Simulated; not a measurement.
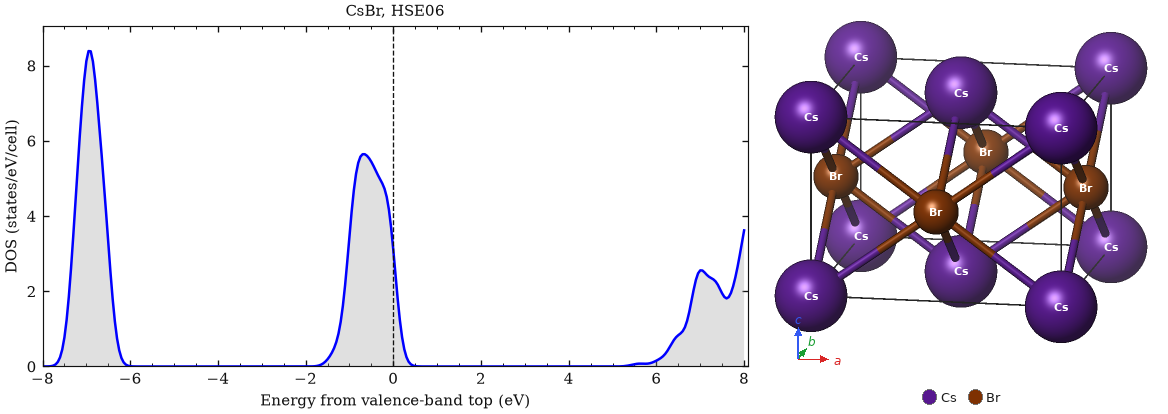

Density of states, beside the structure. Energies are counted from the top of the valence band. The curve is built from the levels of the k mesh with Gaussians 0.4 eV wide, which also blur the band edges.

Calculation on CsBr, space group Cmmm (No. 65), 2 atoms in the cell, CsCl type, shear (xy) strain +3.9%.

Computed with an electronic-structure code: DFT, HSE06, plane waves, PAW, no spin polarisation, 4×4×4 k mesh, 420 eV cutoff.

### Metal or insulator, going by the density of states?

There is a gap; over the k points computed it is 5.61 eV (direct among those points).

### Where is the tallest peak of the filled states in the window?

Within the window shown, the tallest peak of the filled states lies 6.9 eV under the valence-band top, at about 8.4 states per eV and cell.

### How wide is the upper valence band?

The upper group of valence states starts about 1.3 eV under the valence-band top, with a gap beneath it; it holds about 6 electrons a cell.

Time and hardware: the HSE06 single point behind this (2 atoms in its input) needed 11 s on 4 threads of Intel Xeon 6975P-C (Granite Rapids). The host was shared, so the time is rough. The program was a development build.
